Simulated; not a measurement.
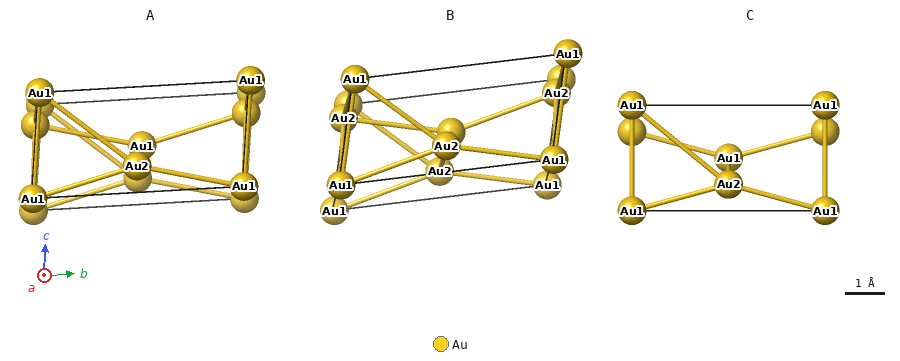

3 geometries from one relaxation of crystalline Au (a generated structure, set up in I4_1/amd), in shuffled order. Style: ball-and-stick. Shown: the conventional cell (2 times the calculation's cell), along the a axis. Lengths and directions refer to the drawn axes.

Phase: beta-Sn type.

Method: DFT, BLYP, plane waves (420 eV) with PAW, scalar-relativistic. (plane-wave cutoff 420 eV; k-point mesh 13 × 13 × 9; occupations fermi dirac; smearing width 0.1 eV; no spin polarisation; cell and atoms relaxed; force threshold 0.01 eV/Å; at most 60 steps)

Q: Order the frames from highest to lowest energy.

A: C, A, B. They are steps 0, 5, 19, at +291 meV per atom, +19.9 meV per atom relative to the last. The energy falls by 291 meV per atom in 14 accepted moves (19 points after the start). The largest force component goes from 0.00028 to 0.00015 eV/Å. Pressure: 26.74 GPa at the start and 0.00 GPa at the end. The line search rejected the trial steps at points 9, 15 of the run, counted from 0. At 3 points the geometry stayed and the basis and grid were re-selected for the new cell (energy shift of 7.7 meV per atom at most each time). The largest moves relative to the cell, 0.088 Å, are those of Au1 and Au2. Au2 goes along [1 −1 0]. The volume changes by +18.2 %, with a = b 5.072 → 5.635 Å (+11.1 %), c 2.769 → 2.829 Å (+2.2 %), α 90.0° → 75.5°, β 90.0° → 75.5°, γ 90.0° → 85.7°. Among the contacts that change: Au1–Au2 2.629 → 2.965 Å, Au1–Au2 (another image) 3.278 → 2.968 Å, Au1–Au2 (another image) 2.629 → 2.854 Å, Au1–Au1 2.769 → 2.829 Å. The space group (tolerance 0.01 Å) goes from I4_1/amd (No. 141) to C2/c (No. 15). The run took 2.7 min on 2 threads of Arm Neoverse V2, on a shared host, peak memory 0.66 GiB.
